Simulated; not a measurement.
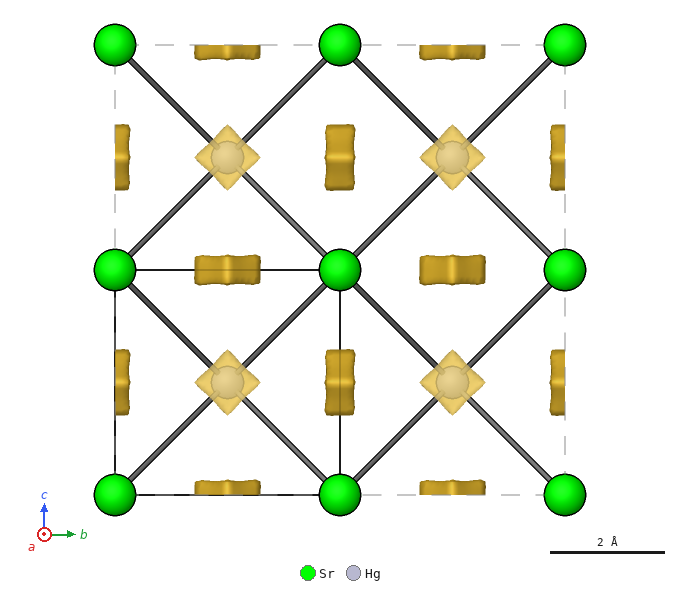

The yellow surface encloses the points that the centre of a probe sphere of radius 0.25 Å can occupy in SrHg (Pm-3m), computed on a grid of about 0.11 Å (2×2×2 cells shown, view along the a axis; pale faces close the region where the box cuts it).

Hard-sphere model; metallic radii: Sr 2.15 Å, Hg 1.51 Å.

Source of the atomic positions: the input geometry of an electronic-structure calculation (not necessarily at equilibrium).

```
Sr Hg
1.0
     3.96814    0.00000    0.00000
     0.00000    3.96814    0.00000
     0.00000    0.00000    3.96814
Sr Hg
1 1
Cartesian
  0.0000 0.0000 0.0000
  1.9841 1.9841 1.9841
```

Q: Do these regions connect?

A: They are isolated pockets that do not connect across cells.

Q: What share of the cell can the probe's centre reach?

A: About 1.8 % of the volume (1.1 Å³ of 62.5 Å³).

Q: Give the largest included and the largest free sphere.

A: The largest sphere that fits anywhere has a diameter of 0.98 Å; the largest that can travel through the crystal, about 0.3 Å.

Q: How does the connectivity change as the probe shrinks?

A: Below a radius of about 0.14 Å the space forms a three-dimensional network. These are grid estimates, good to about 0.05 Å.

The PBEsol single point behind this (2 atoms in its input) took 1.3 s on 4 threads (processor not recorded). The program was a development build.
